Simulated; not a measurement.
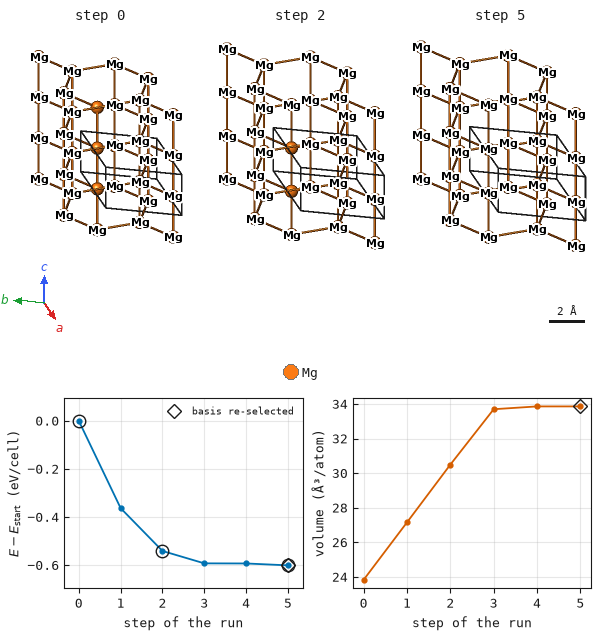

Frames of a relaxation of crystalline Mg (a generated structure, set up in P6/mmm) (coarse preliminary run), marked on the history of the run. Style: ball-and-stick. Shown: the cell of the calculation, repeated 2 × 2 × 3 with one cell outlined, from a free direction.

These are results of DFT PBE, scalar-relativistic, plane waves, PAW, not measurements.

Input
```yaml
crystal:
  lattice:
    - [4.4948588, 0.0, 0.0]
    - [-2.2474294, 3.89266191, 0.0]
    - [0.0, 0.0, 2.72458976]
  atoms:
    - { symbol: Mg, position: [0.33333333, 0.66666667, 0.0] }
    - { symbol: Mg, position: [0.66666667, 0.33333333, 0.0] }
basis:
  ecutwfc: 420
kpoints:
  mp_grid: { grid: [6, 6, 6] }
hamiltonian:
  xc: pbe
scf:
  occupations: { method: gaussian, width: 0.1 }
  lower_state_search: "off"
output:
  forces: true
  stress: true
  eigenvalues: true
relax:
  adjacent_minimum: "off"
  f_tol: 0.04
  max_steps: 70
  cell: { stress_tol: 0.4 }
```

Command:
```bash
dft run input.yaml --threads 1 --pin off --max-ram 2560MiB --backend cpu --events-out ev --progress --plain --runs-dir out
```

Question: What happens along the run?

Answer: The atoms keep their places relative to the cell (all moves are under 0.005 Å). Cell: a = b 4.495 → 5.159 Å (+14.8 %), c 2.725 → 2.938 Å (+7.8 %). Volume +42.1 %. Some distances before and after: Mg1–Mg2 2.595 → 2.979 Å, Mg1–Mg1 2.725 → 2.938 Å. The space group stays P6/mmm (No. 191). After 4 accepted moves (5 points after the start) the energy has fallen by 0.601 eV per cell of the calculation. All forces vanish by symmetry, so only the cell relaxes. The pressure goes from 11.69 to 0.26 GPa. At 1 point the geometry stayed and the basis and grid were re-selected for the new cell (energy shift of 7.8 meV per cell of the calculation at most each time). Cost: 12 s on 1 thread of Intel(R) Xeon(R) Processor @ 2.50GHz (Skylake/Cascade Lake) (shared host), peak memory 0.33 GiB. Energy changes below include the shifts from bases selected anew. From step 0 to 2: volume +27.9 %, energy −0.541 eV per cell of the calculation. From step 2 to 5: volume +11.0 %, energy −59.8 meV per cell of the calculation.

Limits of the set-up: the k-point mesh may be coarse for a cell with partly filled bands.
